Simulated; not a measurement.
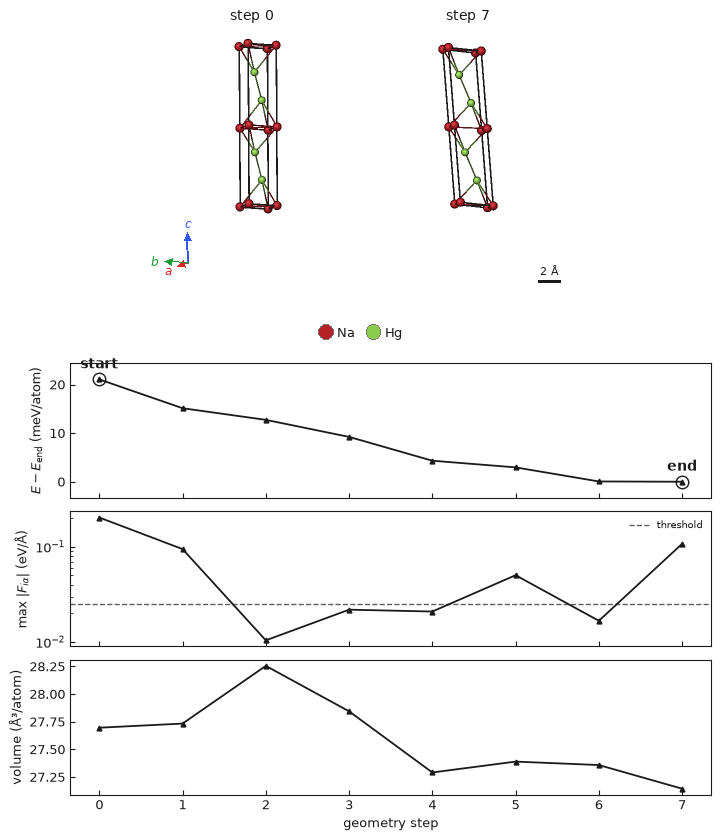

First and last geometry of a relaxation of a crystal of NaHg2 (a generated structure, set up in P1) (coarse preliminary run), with the history of the run. Style: ball-and-stick. Shown: the cell of the calculation, from a free direction.

All numbers below come from DFT PBE, scalar-relativistic, plane waves, PAW. Set-up: plane-wave cutoff 420 eV; k-point mesh 6 × 6 × 2; occupations gaussian; smearing width 0.2 eV; no spin polarisation; cell and atoms relaxed; force threshold 0.025 eV/Å; at most 60 steps.

Q: What do the curves and the structures tell?

A: The run was cut off at its time limit before it had confirmed the relaxation, so the last structure need not be the relaxed one. Over 7 geometry steps the energy falls by 21.1 meV per atom. The largest force component goes from 0.2 to 0.11 eV/Å. The pressure goes from 0.06 to 0.18 GPa. A Hg atom moves most relative to the cell: 0.18 Å in a general direction near [3 −3 −1]. By element the largest moves are Hg 0.18 Å, Na 0.10 Å. The volume changes by −2.0 %, with a 3.560 → 3.292 Å (−7.5 %), b 3.597 → 4.044 Å (+12.4 %), c 14.961 → 14.505 Å (−3.0 %), α 89.6° → 85.1°, β 91.1° → 87.7°, γ 119.8° → 121.7°. Among the contacts that change: Na–Na 3.597 → 4.044 Å, Hg–Hg 3.147 → 3.443 Å, Hg–Hg 3.560 → 3.292 Å, Na–Na 3.560 → 3.292 Å. Among the angles between lasting bonds that change: Na–Hg–Hg 108.8° → 123.7°, Na–Hg–Na 64.6° → 78.4°, Na–Hg–Hg 110.0° → 123.6°. The space group stays P1 (No. 1). Cost: 4.6 min on 1 thread of Arm Neoverse V2 (shared host), peak memory 0.57 GiB.
